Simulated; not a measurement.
# FeGe2: what the fields show

The calculation's input:

```
crystal:
  lattice:
    - [0.0, 2.8, 2.8]
    - [2.8, 0.0, 2.8]
    - [2.8, 2.8, 0.0]
  atoms:
    - { symbol: Fe, position: [0.0, 0.0, 0.0], spin: 2.0 }
    - { symbol: Ge, position: [0.25, 0.25, 0.25] }
    - { symbol: Ge, position: [0.75, 0.75, 0.75] }
magnetization:
  spin_polarized: true
scf:
  occupations: { method: gaussian, width: 0.1 }
output:
  forces: true
  stress: true
  eigenvalues: true
  populations: true
  write_density: true
  write_potential: true
  elf: true
  volumetric_format: npy
hamiltonian:
  xc: pbe
kpoints:
  mp_grid: { grid: [12, 12, 12] }
relax:
  f_tol: 0.003
  cell: { stress_tol: 0.05 }
```

Command:

```sh
dft run input.yaml --threads 4 --pin off --max-ram 8192MiB --backend cpu --events-out ev --progress --plain --runs-dir out
```

Below, planes, directions and counts refer to the conventional cell (a = 5.71 Å, b = 5.71 Å, c = 5.71 Å, α = 90.00°, β = 90.00°, γ = 90.00°).

The fields are those of the run's last geometry, not of the input's.

Space group Fm-3m; spin-polarised.

Method: DFT PBE, scalar-relativistic, plane waves, PAW.

Core electrons are frozen (PAW), and the valence fields are smoothed inside the atomic spheres.

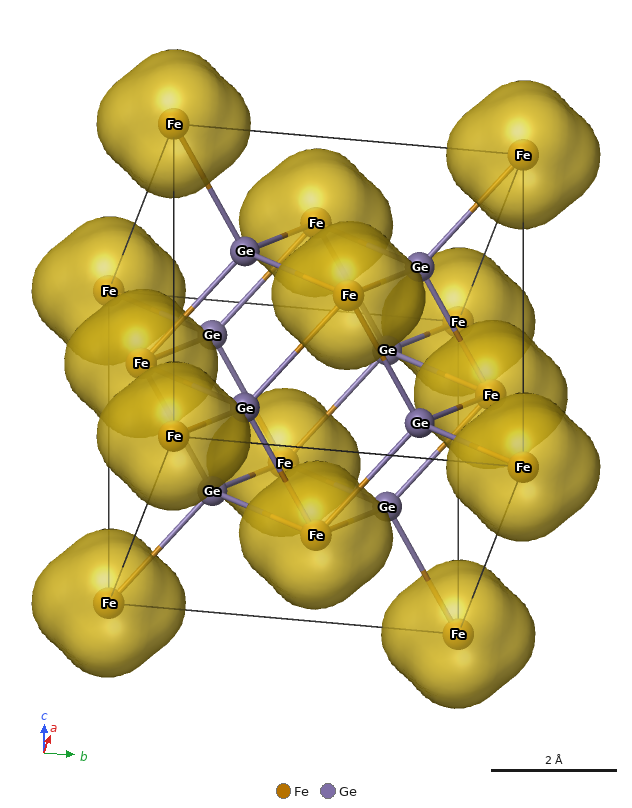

Figure 1. Isosurfaces of the magnetisation density (up minus down) at +0.015 (yellow) and −0.015 e/Å³ (cyan), seen at an oblique angle. Sticks mark near contacts.

Describe the spin distribution.

The largest spin moments sit on Fe: +0.8 μB (×4) in one cell of 12 atoms: parallel main moments, as the calculation's own cell holds one site of this kind. The cell of the calculation (3 atoms) carries 0.9 μB of net spin moment. Only one sign reaches the isovalue.

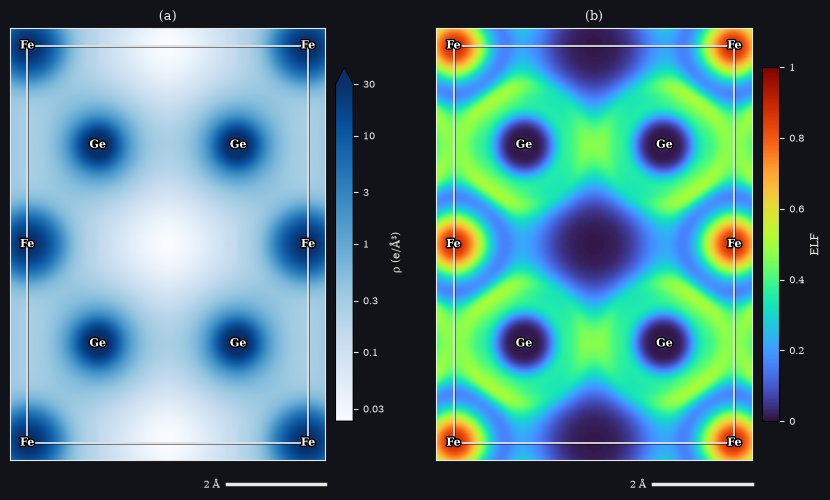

Figure 2. (a) valence charge density (pseudo); (b) ELF on the (101) plane of the conventional cell.

Interpret the plot.

The plane passes through Fe and Ge nuclei.
Fe–Ge (2.47 Å): ρ is about 0.4 e/Å³ halfway; the ELF is about 0.45 at the midpoint.
Between the atoms the lowest density in this plane is 0.02 e/Å³.
The features right at Fe lie inside the PAW spheres, where the map follows smoothed inner orbitals and isn't to be read closely.

Metal or insulator at this level of theory?

It is metallic or semimetallic at this level of theory: no gap opens.

Cost: the PBE cell relaxation behind this (3 atoms in its input) took 48 s on 4 threads of Arm Neoverse N1, with a peak memory of 0.48 GiB. The host was shared, and the program was a development build.
